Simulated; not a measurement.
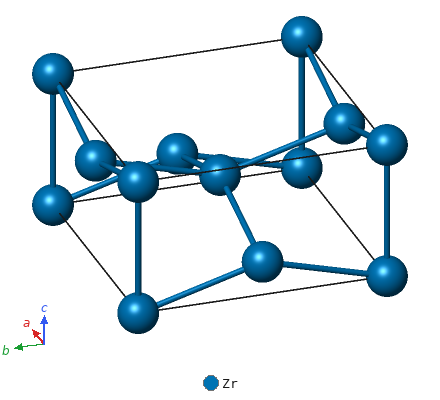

Zr (I4_1/amd, No. 141): the geometry relaxed with DFT PBE, scalar-relativistic, plane waves, PAW; the starting structure was generated, so it need not be a known form of this composition.

```
Zr
1.0
     5.54278    0.00000    0.00000
     0.00000    5.54278    0.00000
     0.00000    0.00000    3.06871
Zr
4
Direct
  0.00000 0.00000 0.00000
  0.00000 0.50000 0.25000
  0.50000 0.50000 0.50000
  0.50000 0.00000 0.75000
```

Q: What will a Z-contrast image along [100] show? Simulated incoherent Z contrast: every atom adds Z^1.7 spread by a probe of 0.50 Å full width; channelling and multiple scattering are left out. The probe carries 15 % of its weight in a tail 2.5 times as wide. The display is stretched by a gamma of 0.8; percentages refer to the linear signal.

A: The columns repeat on a centred rectangular net of 3.07 × 5.54 Å (plane group c2mm). All columns are alike (Zr). The shortest distance between visible columns is 0.77 Å in projection. Along the beam the structure repeats every 5.54 Å (by the cell; the image doesn't show it).

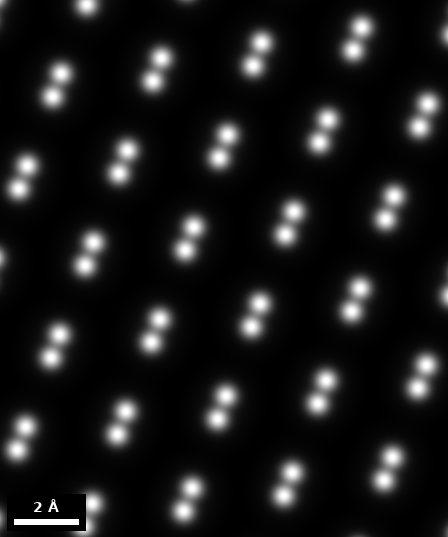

The simulated image.

The PBE cell relaxation behind this (2 atoms in its input) needed 96 s of wall time on one thread (processor not recorded). The program was a development build.
